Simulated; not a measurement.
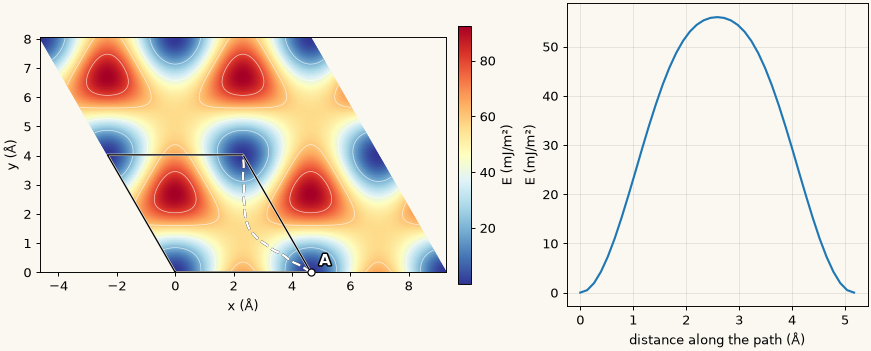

A bilayer of two InSb sheets of the honeycomb type (4 atoms in the cell). The upper layer of a bilayer is slid over the lower one; relaxed at each slide: nothing; the origin of the map has Sb4 above In1; the distance between the facing planes is held at 4.10 Å. Places are given modulo a cell vector. The map is drawn in real space over the plane of the slide. Grid: 9 × 9 points; 19 points were computed and 62 follow by symmetry. Energies: mJ/m², counted from the lowest grid point. At a held distance the lowest stacking need not be the one that binds best once the distance relaxes. These are results of DFT PBE+D3(BJ), scalar-relativistic, plane waves, PAW, not measurements. Settings: cutoff 420 eV, k-mesh 6×6×1, gaussian smearing 0.05 eV, no spin polarisation.

The picture shows a smooth colour map with a few white contour lines, a line along the lowest path, the outline of one cell of the 2 × 2 shown, the energy along the path at the right, the start A. Between grid points the surface is interpolated.

Q: Describe the path and its barrier.

A: The easiest path leads from the well at (0/9, 0/9) of the cell vectors to its copy one period on. Its highest point lies about 56 mJ/m² above the bottom of the first well on the interpolated surface, at about (0.73, 0.37) of the cell vectors. This is the barrier on the constrained surface; relaxing the other coordinates would change it.

PAW datasets: the set soft_1.

The run behind this (4 atoms in its input) needed 2 min of wall time on one thread of AMD EPYC 9R45 (Zen 5). Command: `dft run input.yaml --threads 1 --pin off --max-ram 3072MiB --backend cpu --events-out ev --progress --plain --runs-dir out`. The host was shared, and the program was a development build.
